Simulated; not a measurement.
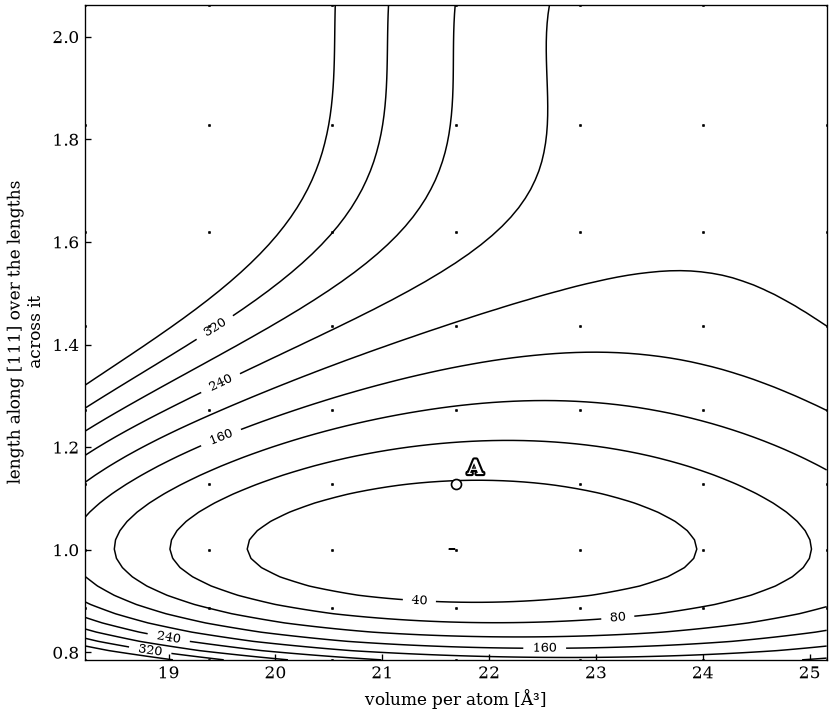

GdCu (Pm-3m, No. 221; 2 atoms in the cell). 
- The energy is mapped over volume and the cell's shape.
- The first coordinate is: volume per atom; the second: length along [111] over the lengths across it, relative to the cubic cell.
- Nothing is relaxed (symmetry fixes all fractional coordinates).
- The grid has 7 × 9 points.
- Points are written as (first, second).
- Energies are in meV/atom, from the lowest grid point.
- Open f shells are treated without U or spin-orbit coupling.
- These are results of DFT PBE, scalar-relativistic, plane waves, PAW, not measurements. Settings: cutoff 420 eV, k-mesh 14×14×14, gaussian smearing 0.15 eV, spin-polarised.

Drawn: contour lines labelled in meV/atom (none above 360), dots at the grid points, the point A. Between grid points the surface is interpolated.

Q: Which way does the force act at A, and how strong is it?

A: A, at (21.69 Å³, 1.128), is not a stationary point. The computed force is 3.3 meV/atom for each Å³ towards larger values of volume per atom and 480 meV/atom for each unit towards smaller values of the second coordinate.

The run behind this (2 atoms in its input) needed 30 min of wall time on 4 threads of Intel Xeon at 2.7 GHz. The command was `dft run input.yaml --threads 4 --pin off --max-ram 10240MiB --backend cpu --events-out ev --progress --plain --runs-dir out`. The host was shared, and the program was a development build.
